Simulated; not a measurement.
## AlAs: geometry relaxation (part 1 of 2)

- system: AlAs (4 atoms in the cell)
- method: DFT, PBE, PAW with the program's default frozen-core files, scalar-relativistic, no spin polarisation

Its volume is 0.80 times that of the source entry. It belongs to a series of runs on one base structure; here: shape and atoms relaxed at 0.8 of the volume.

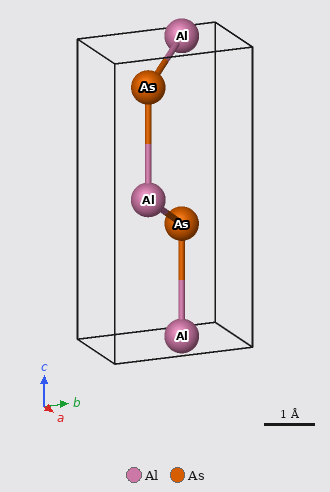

Fig. 1: The structure as given in the input (ball-and-stick view of the cell of the calculation, seen slightly off an axis). Near neighbours in the crystal (not all of them lie inside the picture): Al has 4 As at 2.30 to 2.31 Å; As has 4 Al at 2.30 to 2.31 Å.

### Input file
```yaml
crystal:
  lattice:
    - [3.7521169037, 0.0, 0.0]
    - [-1.8760584518, 3.2494285565, 0.0]
    - [0.0, 0.0, 6.1669626213]
  atoms:
    - { symbol: Al, position: [0.3333333333, 0.6666666667, 0.0007292032] }
    - { symbol: Al, position: [0.6666666667, 0.3333333333, 0.5007292032] }
    - { symbol: As, position: [0.3333333333, 0.6666666667, 0.3752707968] }
    - { symbol: As, position: [0.6666666667, 0.3333333333, 0.8752707968] }
kpoints:
  mp_grid: { grid: [10, 10, 5] }
scf:
  occupations: { method: fermi_dirac, width: 0.05 }
hamiltonian:
  xc: pbe
  pseudopotentials: { kind: paw }
output:
  forces: true
  stress: true
  write_density: true
  write_potential: true
  elf: true
  volumetric_format: npy
relax:
  f_tol: 0.005
  max_steps: 30
  cell: { stress_tol: 0.11, fix: [volume] }
```

Hardware: 1 thread of Intel Xeon (Granite Rapids), 64 GiB of memory available, shared host.

Launch command:
```bash
dft run input.yaml --threads 1 --pin off --max-ram 3072MiB --backend cpu --events-out ev --progress --plain --runs-dir out
```

### Log
```
Engine: dft, x86_64-unknown-linux-gnu
Pseudopotentials: kind: paw
Pseudopotential: Al, paw, valence charge 3, recommended cutoff 420 eV (normal), Al.paw
Pseudopotential: As, paw, valence charge 15, recommended cutoff 420 eV (normal), As.paw
Functional definition: PBE
  parameter kappa = 0.804
  parameter beta = 0.06672455060314922
  exchange = pbe_x(kappa = kappa, mu = beta*pi^2/3)
  correlation = pbe_c(beta = beta)
Crystal: 4 atoms, lattice volume = 75.189 Å³
Basis set: ecut = 420 eV, 1461 PW (Γ), exchange–correlation on 54×54×90 points (8 copies of the dense FFT grid, shifted against one another)
Bands: 22, of which v1, the nominal top of the filled ones, is band 18 counted from 1 (17 counted from 0)
Symmetry: 12 space group operations
Space group: P63mc (ITA 186), of the structure as read, at distance tolerance 4.2e-5 Å
k-points: 42 of 500 (time reversal used)
Non-local potential: Al, projectors of the file, l = 0: 2, l = 1: 2, l = 2: 1
Non-local potential: As, projectors of the file, l = 0: 2, l = 1: 2, l = 2: 3, l = 3: 1
PAW form: soft (Blöchl's): semilocal exchange-correlation on the pseudo side does not see the compensation charge
PAW one-centre angular grid: Al, 110 points (default); XC on 64 Gauss nodes
PAW one-centre angular grid: As, 590 points (default); XC on 64 Gauss nodes
Initial density: superposition of atomic densities (neutral atoms: chi_scale 0, normalization atom), corrected by the library's trained network
Initial wavefunctions: pseudopotential atomic-orbital guess
Functional: x = pbe(κ = 0.804, μ = 0.2195149727645171), c = pbe(β = 0.06672455060314922)
SCF iter   1: F=—  HF=-10788.050818 eV  |F-HF|=—  |Δ(HF+E_count)|=         —  Δρ=9.20e-4  dr2=8.34e-4  ethr=1.77e-3  ⟨swp⟩=6.2  Hψ=4612  notcnv=0
preconditioner: auto → Resta (q_TF=auto, 2.413 Å⁻¹)  ε∞=4.5  [insulator: Δε(μ)=1.572 eV  Ē_g=9.221 eV  σ=0.050 eV  W_gap=1.00  n_scr=22 (ndim 8)  ℏωp=17.1 eV  f_vac=0.004  D(μ)=0.00/eV (n_scr^D=0)  ε∞_Penn≈4.5]
SCF iter   2: F=—  HF=-10788.050257 eV  |F-HF|=—  |Δ(HF+E_count)|=   5.61e-4  Δρ=5.52e-4  dr2=2.70e-4  ethr=2.32e-6  ⟨swp⟩=2.6  Hψ=1725  notcnv=0
SCF iter   3: F=—  HF=-10788.050337 eV  |F-HF|=—  |Δ(HF+E_count)|=   7.98e-5  Δρ=1.00e-4  dr2=6.82e-6  ethr=7.50e-7  ⟨swp⟩=2.0  Hψ=1550  notcnv=0
SCF iter   4: F=—  HF=-10788.050279 eV  |F-HF|=—  |Δ(HF+E_count)|=   5.82e-5  Δρ=4.92e-5  dr2=2.45e-6  ethr=1.89e-8  ⟨swp⟩=2.0  Hψ=1680  notcnv=0
SCF iter   5: F=—  HF=-10788.050280 eV  |F-HF|=—  |Δ(HF+E_count)|=   1.41e-6  Δρ=2.32e-5  dr2=4.63e-7  ethr=6.80e-9  ⟨swp⟩=2.6  Hψ=1530  notcnv=0
SCF iter   6: F=-10788.050280 eV  HF=-10788.050280 eV  |F-HF|=9.03e-9  |Δ(HF+E_count)|=   4.65e-7  Δρ=3.68e-6  dr2=1.14e-8  ethr=2.78e-10  ⟨swp⟩=8.0  Hψ=5854  notcnv=0
SCF 1 converged in 6 iterations: F = -10788.050280 eV  dr2 = 1.14e-8
  greatest PAW one-centre occupation: 0.999 electrons in one spin orbital (limit 2), on the As atom at site 2 (counted from 0), in its partial waves of l = 2
relax step   1: F+E_penalty+E_count = -10788.05028041 eV  Δ(F+E_penalty+E_count) = +0.000e0 eV  max|allowed force component| = 5.471e-2 eV/Å  Δτ_max = 0.0000 Å  P = +23.952 GPa  Ω = 75.189 Å³  fix = [volume]  reactions: volume +23.952 GPa  (6 SCF iters, dr2 threshold 1.00e-7 eV, accepted)
Basis set: ecut = 420 eV, 1473 PW (Γ), exchange–correlation on 54×54×90 points (8 copies of the dense FFT grid, shifted against one another)
Initial density: handed on by an earlier stage of this run
Initial wavefunctions: those handed on with the density
iter 1 solved again at ethr=1.78e-7 eV; its pass at ethr=3.10e-3 eV (dr2=6.42e-5 eV) is discarded
SCF iter   1: F=—  HF=-10788.051017 eV  |F-HF|=—  |Δ(HF+E_count)|=         —  Δρ=3.27e-4  dr2=9.14e-5  ethr=1.78e-7  ⟨swp⟩=2.5  Hψ=5160  notcnv=0
preconditioner: auto → Resta (q_TF=auto, 2.413 Å⁻¹)  ε∞=4.4  [insulator: Δε(μ)=1.588 eV  Ē_g=9.226 eV  σ=0.050 eV  W_gap=1.00  n_scr=22 (ndim 8)  ℏωp=17.1 eV  f_vac=0.004  D(μ)=0.00/eV (n_scr^D=0)  ε∞_Penn≈4.4]
SCF iter   2: F=—  HF=-10788.050960 eV  |F-HF|=—  |Δ(HF+E_count)|=   5.64e-5  Δρ=1.96e-4  dr2=3.45e-5  ethr=1.78e-7  ⟨swp⟩=1.0  Hψ=924  notcnv=0
SCF iter   3: F=—  HF=-10788.050953 eV  |F-HF|=—  |Δ(HF+E_count)|=   7.50e-6  Δρ=2.00e-5  dr2=2.59e-7  ethr=9.57e-8  ⟨swp⟩=2.0  Hψ=1256  notcnv=0
SCF iter   4: F=-10788.050953 eV  HF=-10788.050953 eV  |F-HF|=3.77e-8  |Δ(HF+E_count)|=   1.18e-7  Δρ=4.51e-6  dr2=1.64e-8  ethr=5.20e-10  ⟨swp⟩=7.6  Hψ=5511  notcnv=0
SCF 2 converged in 4 iterations: F = -10788.050953 eV  dr2 = 1.64e-8
  greatest PAW one-centre occupation: 0.999 electrons in one spin orbital (limit 2), on the As atom at site 3 (counted from 0), in its partial waves of l = 2
relax step   2: F+E_penalty+E_count = -10788.05095300 eV  Δ(F+E_penalty+E_count) = -6.726e-4 eV  max|allowed force component| = 3.009e-2 eV/Å  Δτ_max = 0.0038 Å  P = +23.939 GPa  Ω = 75.189 Å³  energy of the carried Pulay correction = -1.313e-17 eV  fix = [volume]  reactions: volume +23.939 GPa  (4 SCF iters, dr2 threshold 1.87e-7 eV, accepted)
iter 1 solved again at ethr=4.30e-8 eV; its pass at ethr=3.10e-3 eV (dr2=1.55e-5 eV) is discarded
SCF iter   1: F=—  HF=-10788.051092 eV  |F-HF|=—  |Δ(HF+E_count)|=         —  Δρ=1.71e-4  dr2=1.71e-5  ethr=4.30e-8  ⟨swp⟩=2.8  Hψ=5071  notcnv=0
preconditioner: auto → Resta (q_TF=auto, 2.413 Å⁻¹)  ε∞=4.4  [insulator: Δε(μ)=1.588 eV  Ē_g=9.225 eV  σ=0.050 eV  W_gap=1.00  n_scr=22 (ndim 8)  ℏωp=17.1 eV  f_vac=0.004  D(μ)=0.00/eV (n_scr^D=0)  ε∞_Penn≈4.4]
SCF iter   2: F=—  HF=-10788.051051 eV  |F-HF|=—  |Δ(HF+E_count)|=   4.15e-5  Δρ=1.03e-4  dr2=6.72e-6  ethr=4.30e-8  ⟨swp⟩=1.0  Hψ=924  notcnv=0
SCF iter   3: F=-10788.051051 eV  HF=-10788.051051 eV  |F-HF|=2.47e-9  |Δ(HF+E_count)|=   3.35e-7  Δρ=9.19e-6  dr2=4.50e-8  ethr=1.57e-10  ⟨swp⟩=6.8  Hψ=5641  notcnv=0
SCF 3 converged in 3 iterations: F = -10788.051051 eV  dr2 = 4.50e-8
relax step   3: F+E_penalty+E_count = -10788.05105051 eV  Δ(F+E_penalty+E_count) = -9.751e-5 eV  max|allowed force component| = 9.021e-3 eV/Å  Δτ_max = 0.0023 Å  P = +23.930 GPa  Ω = 75.189 Å³  energy of the carried Pulay correction = -1.313e-17 eV  fix = [volume]  reactions: volume +23.930 GPa  (3 SCF iters, dr2 threshold 5.66e-8 eV, accepted)
iter 1 solved again at ethr=1.76e-9 eV; its pass at ethr=3.10e-3 eV (dr2=6.34e-7 eV) is discarded
SCF iter   1: F=—  HF=-10788.051098 eV  |F-HF|=—  |Δ(HF+E_count)|=         —  Δρ=3.33e-5  dr2=9.11e-7  ethr=1.76e-9  ⟨swp⟩=2.0  Hψ=5016  notcnv=0
preconditioner: auto → Resta (q_TF=auto, 2.413 Å⁻¹)  ε∞=4.4  [insulator: Δε(μ)=1.589 eV  Ē_g=9.225 eV  σ=0.050 eV  W_gap=1.00  n_scr=22 (ndim 8)  ℏωp=17.1 eV  f_vac=0.004  D(μ)=0.00/eV (n_scr^D=0)  ε∞_Penn≈4.4]
SCF iter   2: F=—  HF=-10788.051057 eV  |F-HF|=—  |Δ(HF+E_count)|=   4.12e-5  Δρ=1.76e-5  dr2=2.63e-7  ethr=1.76e-9  ⟨swp⟩=2.0  Hψ=1196  notcnv=0
SCF iter   3: F=—  HF=-10788.051057 eV  |F-HF|=—  |Δ(HF+E_count)|=   7.81e-8  Δρ=2.58e-6  dr2=6.20e-9  ethr=7.32e-10  ⟨swp⟩=2.4  Hψ=1480  notcnv=0
SCF iter   4: F=-10788.051056 eV  HF=-10788.051056 eV  |F-HF|=1.09e-11  |Δ(HF+E_count)|=   7.55e-9  Δρ=1.14e-6  dr2=1.16e-9  ethr=1.41e-11  ⟨swp⟩=6.9  Hψ=4765  notcnv=0
SCF 4 converged in 4 iterations: F = -10788.051056 eV  dr2 = 1.16e-9
relax step   4: F+E_penalty+E_count = -10788.05105650 eV  Δ(F+E_penalty+E_count) = -5.983e-6 eV  max|allowed force component| = 5.231e-4 eV/Å  Δτ_max = 0.0002 Å  P = +23.930 GPa  Ω = 75.189 Å³  fix = [volume]  reactions: volume +23.930 GPa  (4 SCF iters, dr2 threshold 5.09e-9 eV, accepted)
Initial wavefunctions: pseudopotential atomic-orbital guess (no wavefunctions were taken with the density)
iter 1 solved again at ethr=2.47e-8 eV; its pass at ethr=3.10e-3 eV (dr2=8.89e-6 eV) is discarded
SCF iter   1: F=—  HF=-10788.051106 eV  |F-HF|=—  |Δ(HF+E_count)|=         —  Δρ=6.30e-6  dr2=2.96e-9  ethr=2.47e-8  ⟨swp⟩=3.0  Hψ=6898  notcnv=0
SCF iter   2: F=—  HF=-10788.051065 eV  |F-HF|=—  |Δ(HF+E_count)|=   4.08e-5  Δρ=3.19e-6  dr2=9.57e-10  ethr=8.21e-12  ⟨swp⟩=3.0  Hψ=1801  notcnv=0
SCF iter   3: F=-10788.051065 eV  HF=-10788.051065 eV  |F-HF|=2.25e-9  |Δ(HF+E_count)|=   8.19e-8  Δρ=6.07e-7  dr2=9.75e-11  ethr=1.00e-12  ⟨swp⟩=4.3  Hψ=4734  notcnv=0
SCF 5 converged in 3 iterations: F = -10788.051065 eV  dr2 = 9.75e-11
relax step   5: F+E_penalty+E_count = -10788.05106547 eV  Δ(F+E_penalty+E_count) = -8.972e-6 eV  max|allowed force component| = 5.408e-4 eV/Å  Δτ_max = 0.0000 Å  P = +23.930 GPa  Ω = 75.189 Å³  fix = [volume]  reactions: volume +23.930 GPa  stress off target by 5.22e-3 GPa on what of the cell is left free  SCF on the basis re-selected at this cell (its energy is not comparable with the rows above)  (3 SCF iters)
```

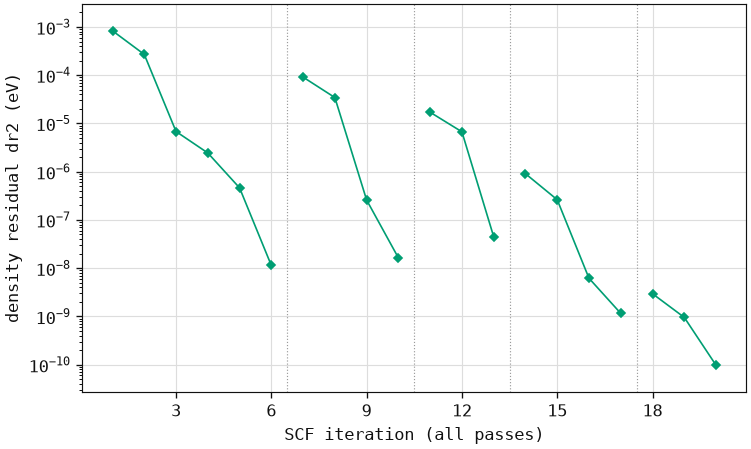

Fig. 2: Convergence of the self-consistent field: density residual dr2 against the SCF iteration. The dotted lines part the SCF passes of the relaxation: geometry steps, rejected trials and re-solves on a re-selected basis. The 5 passes take 3 to 6 iterations each, 20 in all.

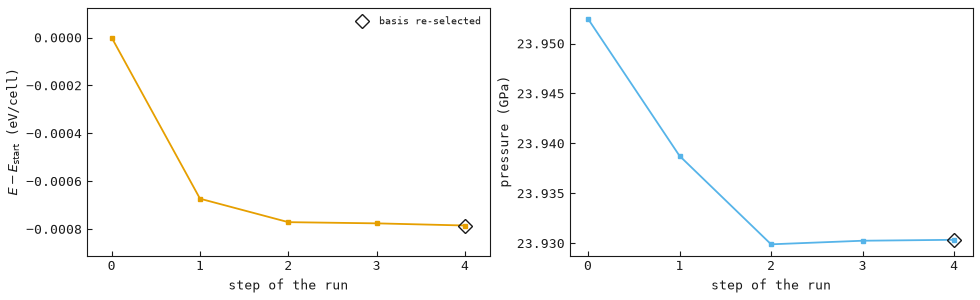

Fig. 3: Progress of the relaxation, step by step (the first geometry is step 0 here and step 1 in the log). The largest moves relative to the cell, 0.006 Å, are those of Al1, Al2, As3 and As4. Largest moves by element: As 0.006 Å, Al 0.006 Å. The space group stays P6_3mc (No. 186). Over 3 geometry steps the energy falls by 0.8 meV per cell of the calculation. The largest force component goes from 0.055 to 0.00054 eV/Å. Pressure: 23.95 GPa at the start and 23.93 GPa at the end. A last SCF at the same geometry on a re-selected plane-wave basis shifts the energy by next to nothing (0.0 meV per cell of the calculation). (Atoms are counted from 1 in the order of the input.)

```
basis re-selected at this cell: Δ(F+E_penalty+E_count) = -8.972e-6 eV, ΔP = +0.000 GPa vs the last step (what re-selecting the basis moved, of the pressure what is left beyond the Pulay correction that the steps carried, after the strain that the cell walked since its last selection, with what the two solves' SCF thresholds leave and, on support functions, any second-order correction that the steps lacked; it is no measure of the basis error at this ecutwfc). This SCF's stress stands 5.22e-3 GPa from its target on what of the cell is left free (relax.cell.stress_tol is 1.10e-1 GPa) and its largest allowed force component is 5.41e-4 eV/Å (relax.f_tol is 5.00e-3 eV/Å): within both
SCF converged after 3 iterations
Free energy (F): -10788.051065 eV
Harris-Foulkes:  -10788.051065 eV  (|F-HF|=2.25e-9)
Internal energy: -10788.051065 eV  (E = F + TS)
E sigma→0 (E₀):  -10788.051065 eV
Fermi energy:    9.561798 eV
--- Per-component energies (eV) ---
  E_band       = -460.796770
  E_kinetic    = 266.033085
  E_local      = -3933.245772  (includes V_loc(G=0)·N_el)
  E_nonlocal   = -1318.631147
  E_hartree    = 2146.457176
  E_xc         = -243.806671
  E_vxc        = -224.185816  (∫ρ·V_xc dr)
  E_paw        = -4606.073886  (= ΣΔE_a)
  E_vpaw       = 456.318521  (= ΣTr[D̂ρ^β])
  E_aug_tail   = 0.000012  (compensation charges beyond the density's cutoff)
  E_ewald      = -3098.783863
  E_smearing   = -0.000000  (= −TS)
  E_closure    = 0.000000  (closes the sum)
  Σ components = -10788.051065   (vs F -10788.051065, Δ=0.00e0)
--- Forces (eV/Å), atoms counted from 1 ---
  atom   1  Al    -0.00000000     0.00000000     0.00054132
  atom   2  Al     0.00000000    -0.00000000     0.00054132
  atom   3  As     0.00000000    -0.00000000    -0.00054018
  atom   4  As     0.00000000     0.00000000    -0.00054018
  max |Σ_I F_I| component: 2.28e-6 eV/Å
--- Stress (GPa, compression-positive) ---
       23.932958      -0.000000      -0.000000
       -0.000000      23.932958      -0.000000
       -0.000000      -0.000000      23.925125
  P = ⅓ Tr σ = 23.9303 GPa (239.303 kbar)
```

Time and hardware: the run behind this (4 atoms in its input) took 15 s (wall time) on one thread of Intel Xeon 6975P-C (Granite Rapids). The machine was shared, so the time is rough. The program was a development build.
